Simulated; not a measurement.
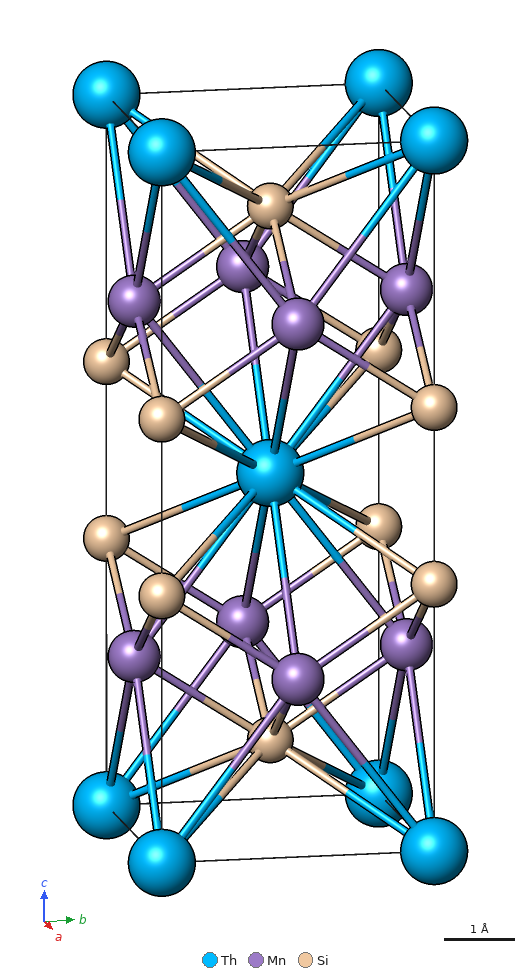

An orthographic ball-and-stick view of the structure, slightly off an axis. The frame is the conventional unit cell; atoms at its boundary are shown with their periodic copies. Cell: a = 3.98 Å, b = 3.98 Å, c = 10.42 Å, α = 90.00°, β = 90.00°, γ = 90.00°.

The structure was taken from a structure type known for this compound. Earlier steps of the study may have refined or changed the cell and positions. The program was used for an electronic-structure calculation on it.

Caption:

Answer. Composition: ThMn₂Si₂. It is body-centred tetragonal, space group I4/mmm (No. 139). Type of structure: ThCr₂Si₂ type. Cell content 2 Th, 4 Mn, 4 Si; Z = 2.

All computed values are from DFT PBEsol, scalar-relativistic, plane waves, PAW. Settings: a 420 eV plane-wave basis, k-points about 0.17 Å⁻¹ apart, Gaussian smearing of 0.05 eV, collinear spins.

Which atoms carry magnetic moments in this run, and how do they order?

Answer. The state reached is antiferromagnetic. Sizes: Mn 1.7 μB; net moment 0.0 μB in the run's cell of 10 atoms.

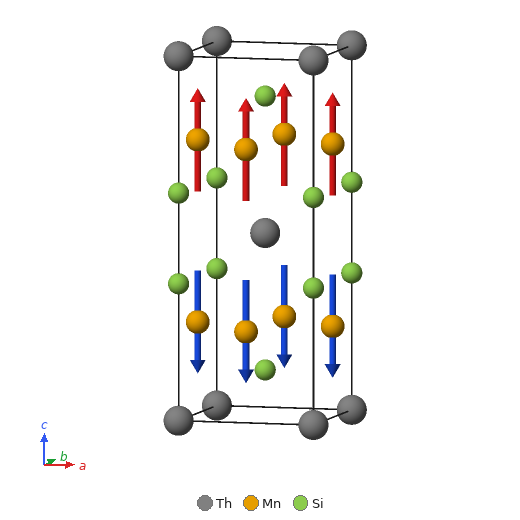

Site moments above 0.25 μB as arrows, small induced ones on non-metal atoms left out (red along the largest or up, blue against, purple across). The run's cell of 10 atoms is drawn in a reduced setting, so axes and origin can differ from the first picture.

Does it come out as a metal, or with a gap?

Answer. A metal: bands cross the Fermi level.

Can this geometry be taken as optimised?

Answer. No. The largest force is 0.17 eV/Å, on Si. The pressure is -4.9 GPa, so the cell would contract.

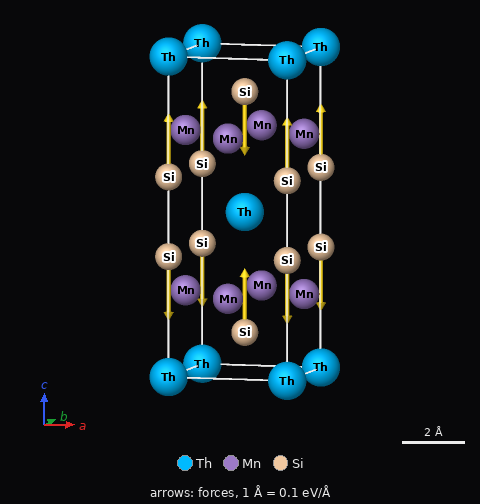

The forces as arrows. The run's cell of 10 atoms is drawn in a reduced setting, so axes and origin can differ from the first picture.

Time and hardware: the PBEsol single point behind this (10 atoms in its input) took 28 s (wall time) on 4 threads of Arm Neoverse V2, with a peak memory of 1.2 GiB. The command was `dft run input.yaml --threads 4 --pin off --max-ram 8192MiB --backend cpu --events-out ev --progress --plain --runs-dir out`. The host was shared, and the program was a development build.
